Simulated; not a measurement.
# AlIn$_{3}$Sb$_{4}$: a changed input and its effect

System: AlIn$_{3}$Sb$_{4}$ (I-42m, 8 atoms in the cell).
Method of the first run: DFT r2SCAN, scalar-relativistic, plane waves, PAW, no spin polarisation.

The structure was made by a generator, so it may or may not be a known phase. Text and figures count atoms from 1; the logs count them from 0 in places.

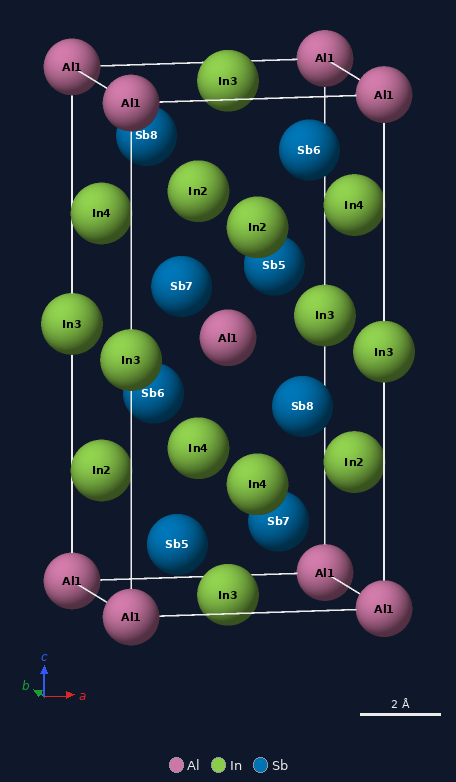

Fig. 1: The structure (spheres-only view of the cell 2 times as large as that of the calculation, set on its symmetry axes, seen slightly off an axis; atoms are numbered from 1 in the order of the input).

**Input file, the first run**
```yaml
crystal:
  lattice:
    - [-3.2634036463, 3.2634036463, 6.525200841]
    - [3.2634036463, -3.2634036463, 6.525200841]
    - [3.2634036463, 3.2634036463, -6.525200841]
  atoms:
    - { symbol: Al, position: [0.0, 0.0, 0.0] }
    - { symbol: In, position: [0.75, 0.25, 0.5] }
    - { symbol: In, position: [0.5, 0.5, 0.0] }
    - { symbol: In, position: [0.25, 0.75, 0.5] }
    - { symbol: Sb, position: [0.3595960242, 0.3595960242, 0.4779688439] }
    - { symbol: Sb, position: [0.1183728197, 0.6404039758, 0.0] }
    - { symbol: Sb, position: [0.8816271803, 0.8816271803, 0.5220311561] }
    - { symbol: Sb, position: [0.6404039758, 0.1183728197, 0.0] }
basis:
  ecutwfc: 500
kpoints:
  mp_grid: { grid: [8, 8, 8] }
  band_path:
    path:
      - [[0.0, 0.0, 0.0], [0.0, 0.0, 0.5], [0.25, 0.25, 0.25], [0.0, 0.5, 0.0], [0.0, 0.0, 0.0], [0.5, 0.5, -0.5], [0.31253078, 0.68746922, -0.31253078]]
      - [[-0.31253078, 0.31253078, 0.31253078], [0.0, 0.0, 0.0]]
      - [[0.0, 0.0, 0.5], [-0.12506156, 0.12506156, 0.5]]
      - [[0.5, 0.5, -0.12506156], [0.5, 0.5, -0.5]]
    npoints: 14
hamiltonian:
  xc: r2scan
scf:
  occupations: { method: gaussian, width: 0.1 }
  n_extra_bands: 20
output:
  forces: true
  stress: true
  eigenvalues: true
  populations: true
  dos: { projected: true, de: 0.02, nscf_kmesh: { grid: [10, 10, 10] } }
  bader: true
  write_density: true
  write_potential: true
  elf: true
  volumetric_format: npy
```

Command:
```bash
dft run input.yaml --threads 1 --pin off --max-ram 2560MiB --backend cpu --events-out ev --progress --plain --runs-dir out
```

Hardware: 1 thread of Intel Xeon (Granite Rapids), 176 GiB of memory available, shared host.

**Output, shortened to warnings, some set-up lines, iterations and results (the first run)**
```
Basis set: ecut = 500 eV, 7099 PW (Γ), exchange–correlation on 240×240×240 points (64 copies of the dense FFT grid, shifted against one another)
Symmetry: 8 space group operations
k-points: 59 of 512 (time reversal used)
Initial density: superposition of atomic densities (neutral atoms: chi_scale 0, normalization atom), corrected by the library's trained network
[...]
SCF iter   1: F=—  HF=-43374.313842 eV  |F-HF|=—  |Δ(HF+E_count)|=         —  Δρ=5.48e-3  dr2=5.50e-2  dr2_τ=2.18e-2  ethr=1.77e-3  ⟨swp⟩=8.0  Hψ=19852  notcnv=0  defer=202
SCF iter   2: F=—  HF=-43374.340706 eV  |F-HF|=—  |Δ(HF+E_count)|=   2.69e-2  Δρ=2.24e-3  dr2=1.04e-2  dr2_τ=2.25e-4  ethr=5.40e-5  ⟨swp⟩=2.0  Hψ=6995  notcnv=0  defer=781
SCF iter   3: F=—  HF=-43374.340787 eV  |F-HF|=—  |Δ(HF+E_count)|=   8.12e-5  Δρ=7.20e-4  dr2=1.23e-3  dr2_τ=2.28e-5  ethr=1.02e-5  ⟨swp⟩=2.3  Hψ=3994  notcnv=0  defer=781
SCF iter   4: F=—  HF=-43374.340914 eV  |F-HF|=—  |Δ(HF+E_count)|=   1.27e-4  Δρ=1.04e-4  dr2=4.52e-5  dr2_τ=2.65e-6  ethr=1.21e-6  ⟨swp⟩=2.0  Hψ=4179  notcnv=0  defer=781
SCF iter   5: F=—  HF=-43374.340805 eV  |F-HF|=—  |Δ(HF+E_count)|=   1.09e-4  Δρ=4.08e-5  dr2=4.79e-6  dr2_τ=1.56e-7  ethr=4.43e-8  ⟨swp⟩=3.0  Hψ=6324  notcnv=0  defer=781
SCF iter   6: F=—  HF=-43374.340810 eV  |F-HF|=—  |Δ(HF+E_count)|=   4.09e-6  Δρ=7.37e-6  dr2=3.13e-7  dr2_τ=4.98e-9  ethr=4.70e-9  ⟨swp⟩=2.0  Hψ=5168  notcnv=0  defer=781
SCF iter   7: F=-43374.340810 eV  HF=-43374.340810 eV  |F-HF|=5.22e-9  |Δ(HF+E_count)|=   3.99e-8  Δρ=2.54e-6  dr2=2.00e-8  dr2_τ=3.83e-10  ethr=9.80e-11  ⟨swp⟩=20.4  …
SCF 1 converged in 7 iterations: F = -43374.340810 eV  dr2 = 2.00e-8
NSCF: frozen V_eff on 130 k-points
NSCF: frozen V_eff on 102 k-points
SCF converged after 7 iterations
Free energy (F): -43374.340810 eV
Harris-Foulkes:  -43374.340810 eV  (|F-HF|=5.22e-9)
Internal energy: -43374.340766 eV  (E = F + TS)
E sigma→0 (E₀):  -43374.340788 eV
Entropy (-TS):   -0.000044 eV (-0.005 meV/atom)
Fermi energy:    6.368859 eV
--- Per-component energies (eV) ---
  E_band       = -1119.192376
  E_kinetic    = 1572.206212
  E_local      = -11956.259026  (includes V_loc(G=0)·N_el)
  E_nonlocal   = 2567.887907
  E_hartree    = 5190.819538
  E_xc         = -1144.398424
  E_vxc        = -756.071671  (∫ρ·V_xc dr)
  E_paw        = -31439.738652  (= ΣΔE_a)
  E_vpaw       = -2979.628463  (= ΣTr[D̂ρ^β])
  E_aug_tail   = 0.000019  (compensation charges beyond the density's cutoff)
  E_vtau       = 51.034434  (kinetic-family band-sum trace: ∫τ·v_τ [+ j·A + Jᵃ·Aᵃ] dr)
  E_ewald      = -8169.719018
  E_core_change = 4.860677  (= ΣΔE_core)
  E_smearing   = -0.000044  (= −TS)
  E_closure    = -0.000000  (closes the sum)
  Σ components = -43374.340810   (vs F -43374.340810, Δ=0.00e0)
--- Forces (eV/Å), atoms counted from 1 ---
  atom   1  Al     0.00000000     0.00000000     0.00000000
  atom   2  In     0.00000000     0.00000000    -0.00000000
  atom   3  In     0.00000000     0.00000000    -0.00000000
  atom   4  In     0.00000000    -0.00000000    -0.00000000
  atom   5  Sb     0.02416007     0.02416007     0.02730293
  atom   6  Sb    -0.02416007     0.02416007    -0.02730293
  atom   7  Sb    -0.02416007    -0.02416007     0.02730293
  atom   8  Sb     0.02416007    -0.02416007    -0.02730293
  max |Σ_I F_I| component: 1.39e-17 eV/Å
--- Stress (GPa, compression-positive) ---
       -1.403941       0.000000       0.000000
        0.000000      -1.403941       0.000000
        0.000000      -0.000000      -1.418292
  P = ⅓ Tr σ = -1.4087 GPa (-14.087 kbar)
--- Löwdin populations: 8 sites ---
  site symbol       q [e]
     0     Al      2.9309
     1     In     12.9875
     2     In     12.9762
     3     In     12.9875
     4     Sb     14.9836
     5     Sb     14.9836
     6     Sb     14.9836
     7     Sb     14.9836
  spilling = 0.001797 (of n_electrons = 102.000000)
--- Bader charges: 8 sites ---
  site symbol  charge [e]  shift [e]
     0     Al      1.7287     0.0034
     1     In      0.5352     0.0002
     2     In      0.5426     0.0001
     3     In      0.5352     0.0002
     4     Sb     -0.8354     0.0007
     5     Sb     -0.8354     0.0007
     6     Sb     -0.8354     0.0007
     7     Sb     -0.8354     0.0007
  estimated error of the sums over rays = 2.9e-4 e
```

For the second run the input was changed thus:
```diff
-  ecutwfc: 500
+  ecutwfc: 420
-  xc: r2scan
+  xc: pbe
-  write_density: true
-  write_potential: true
-  elf: true
-  volumetric_format: npy
```

What does this change do to the results?

The total energies belong to different methods, so their difference says nothing on which is more stable or more accurate. The gap of 0.29 eV on the mesh closes. The pressure goes from −1.41 to 0.01 GPa. The largest force goes from 0.044 to 0.002 eV/Å. The functional changes from r2SCAN to PBE. The number of SCF iterations is the same. The plane waves at Γ go from 7099 to 5421. On the same kind of shared host the second run took about 0.64 times as long.

**Output, shortened to warnings, some set-up lines, iterations and results (the second run)**
```
Basis set: ecut = 420 eV, 5421 PW (Γ), exchange–correlation on 108×108×108 points (8 copies of the dense FFT grid, shifted against one another)
Symmetry: 8 space group operations
k-points: 59 of 512 (time reversal used)
Initial density: superposition of atomic densities (neutral atoms: chi_scale 0, normalization atom), corrected by the library's trained network
[...]
SCF iter   1: F=—  HF=-43270.083366 eV  |F-HF|=—  |Δ(HF+E_count)|=         —  Δρ=1.66e-3  dr2=1.76e-2  ethr=1.77e-3  ⟨swp⟩=7.8  Hψ=18825  notcnv=0  defer=181
SCF iter   2: F=—  HF=-43270.073409 eV  |F-HF|=—  |Δ(HF+E_count)|=   9.96e-3  Δρ=9.54e-4  dr2=5.08e-3  ethr=1.73e-5  ⟨swp⟩=2.0  Hψ=6670  notcnv=0  defer=201
SCF iter   3: F=—  HF=-43270.073418 eV  |F-HF|=—  |Δ(HF+E_count)|=   8.80e-6  Δρ=4.42e-4  dr2=7.40e-4  ethr=4.98e-6  ⟨swp⟩=2.0  Hψ=5171  notcnv=0  defer=201
SCF iter   4: F=—  HF=-43270.073490 eV  |F-HF|=—  |Δ(HF+E_count)|=   7.18e-5  Δρ=1.89e-4  dr2=1.20e-4  ethr=7.26e-7  ⟨swp⟩=2.0  Hψ=4851  notcnv=0  defer=201
SCF iter   5: F=—  HF=-43270.073603 eV  |F-HF|=—  |Δ(HF+E_count)|=   1.13e-4  Δρ=6.22e-5  dr2=1.43e-5  ethr=1.18e-7  ⟨swp⟩=3.0  Hψ=6351  notcnv=0  defer=201
SCF iter   6: F=—  HF=-43270.073607 eV  |F-HF|=—  |Δ(HF+E_count)|=   4.40e-6  Δρ=2.75e-5  dr2=2.04e-6  ethr=1.40e-8  ⟨swp⟩=2.0  Hψ=5879  notcnv=0  defer=201
SCF iter   7: F=-43270.073609 eV  HF=-43270.073609 eV  |F-HF|=1.16e-7  |Δ(HF+E_count)|=   1.61e-6  Δρ=3.83e-6  dr2=5.23e-8  ethr=9.80e-11  ⟨swp⟩=12.8  Hψ=25079  notcnv=0
SCF 1 converged in 7 iterations: F = -43270.073609 eV  dr2 = 5.23e-8
NSCF: frozen V_eff on 130 k-points
NSCF: frozen V_eff on 102 k-points
SCF converged after 7 iterations
Free energy (F): -43270.073609 eV
Harris-Foulkes:  -43270.073609 eV  (|F-HF|=1.16e-7)
Internal energy: -43270.073129 eV  (E = F + TS)
E sigma→0 (E₀):  -43270.073369 eV
Entropy (-TS):   -0.000480 eV (-0.060 meV/atom)
Fermi energy:    6.447427 eV
--- Per-component energies (eV) ---
  E_band       = -1052.296958
  E_kinetic    = 1576.206410
  E_local      = -11947.246111  (includes V_loc(G=0)·N_el)
  E_nonlocal   = 2563.098268
  E_hartree    = 5181.725395
  E_xc         = -1236.114672
  E_vxc        = -707.558137  (∫ρ·V_xc dr)
  E_paw        = -31238.023470  (= ΣΔE_a)
  E_vpaw       = -2900.238690  (= ΣTr[D̂ρ^β])
  E_aug_tail   = 0.000069  (compensation charges beyond the density's cutoff)
  E_ewald      = -8169.719018
  E_smearing   = -0.000480  (= −TS)
  E_closure    = -0.000000  (closes the sum)
  Σ components = -43270.073609   (vs F -43270.073609, Δ=0.00e0)
--- Forces (eV/Å), atoms counted from 1 ---
  atom   1  Al     0.00000000    -0.00000000     0.00000000
  atom   2  In     0.00000000    -0.00000000     0.00000000
  atom   3  In     0.00000000     0.00000000     0.00000000
  atom   4  In     0.00000000     0.00000000     0.00000000
  atom   5  Sb    -0.00065889    -0.00065889    -0.00134616
  atom   6  Sb     0.00065889    -0.00065889     0.00134616
  atom   7  Sb     0.00065889     0.00065889    -0.00134616
  atom   8  Sb    -0.00065889     0.00065889     0.00134616
  max |Σ_I F_I| component: 6.94e-18 eV/Å
--- Stress (GPa, compression-positive) ---
        0.009520       0.000000       0.000000
        0.000000       0.009520       0.000000
        0.000000       0.000000       0.000697
  P = ⅓ Tr σ = 0.0066 GPa (0.066 kbar)
--- Löwdin populations: 8 sites ---
  site symbol       q [e]
     0     Al      2.9795
     1     In     13.0290
     2     In     13.0177
     3     In     13.0290
     4     Sb     14.9438
     5     Sb     14.9438
     6     Sb     14.9438
     7     Sb     14.9438
  spilling = 0.001663 (of n_electrons = 102.000000)
--- Bader charges: 8 sites ---
  site symbol  charge [e]  shift [e]
     0     Al      1.5874     0.0036
     1     In      0.4598     0.0001
     2     In      0.4681     0.0001
     3     In      0.4598     0.0001
     4     Sb     -0.7438     0.0008
     5     Sb     -0.7438     0.0008
     6     Sb     -0.7438     0.0008
     7     Sb     -0.7438     0.0008
  estimated error of the sums over rays = 3.7e-4 e
```

**The two runs side by side**

```csv
quantity,the first run,the second run
outcome,converged,converged
free energy per atom (eV),−5421.7926,−5408.7592
gap on the mesh (eV),0.29,0.00
pressure (GPa),−1.41,0.01
largest force (eV/Å),0.044,0.002
SCF iterations,7,7
irreducible k-points,59,59
plane waves at Γ,7099,5421
wall time (shared host),7 min,4.5 min
```
